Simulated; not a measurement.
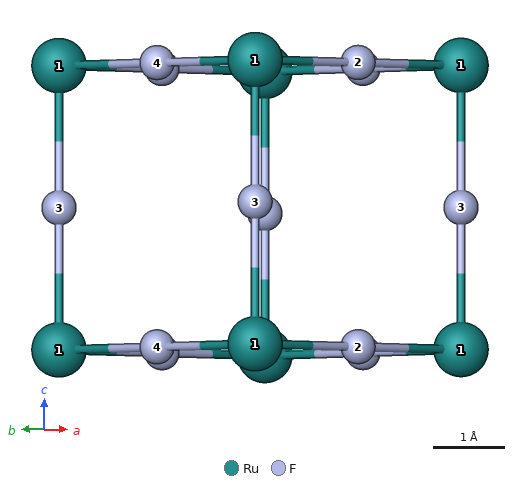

The starting point is a crystal of RuF$_{3}$ (built on the ReO3 type). Style: ball-and-stick. Shown: the cell of the calculation, from a free direction.

Method: DFT PBE, scalar-relativistic, plane waves, PAW. Settings: plane-wave cutoff 420 eV; k-point mesh 8 × 8 × 8; occupations gaussian; smearing width 0.05 eV; collinear spin.

The variant: The cell is strained by +2.1 % roughly along [3 1 1], +0.3 % along [−1 0 3], −2.2 % along [1 −2 0] (volume +0.1 %) and atoms are displaced by up to 0.13 Å (root mean square over those that move 0.10 Å) relative to the cell: F3 0.13 Å roughly along [1 −1 −2], Ru1 0.06 Å along [0 1 3]. No relaxation follows.

Predict the response.

Energy change: +71.7 meV per atom. Pressure: 0.0 GPa before, 1.6 GPa after. The principal stresses (compression positive) are 5.2 GPa along [0 −1 3], 3.0 GPa roughly along [0 3 1], −3.3 GPa along a. The largest force is 2.8 eV/Å, on Ru1, roughly along [0 −1 −2]. The forces point partly back along the displacements (cosine −0.69). The absolute magnetisation per cell goes from 1.97 to 1.43 μB (net moment 1.94 and 1.41 μB). It is metallic before and after. Among the bonded contacts that change: F–Ru 2.014 → 1.856 to 2.193 Å. The space group (tolerance 0.01 Å) goes from Pm-3m (No. 221) to P1 (No. 1).

Drawn alike, the variant:

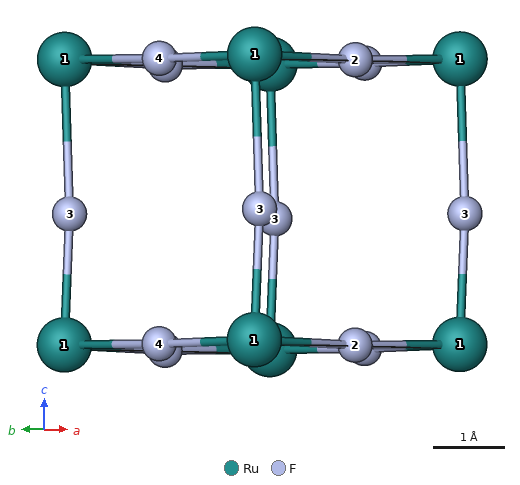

Timing: of two timed runs behind this (PBE single point; inputs of 4 atoms), the shorter needed 10 s of wall time and the longer 73 s, on 2 threads of Arm Neoverse V2. Launch command: `dft run input.yaml --threads 2 --pin off --max-ram 2662MiB --backend cpu --events-out ev --progress --plain --runs-dir out`. The hosts were shared, and the program was a development build.
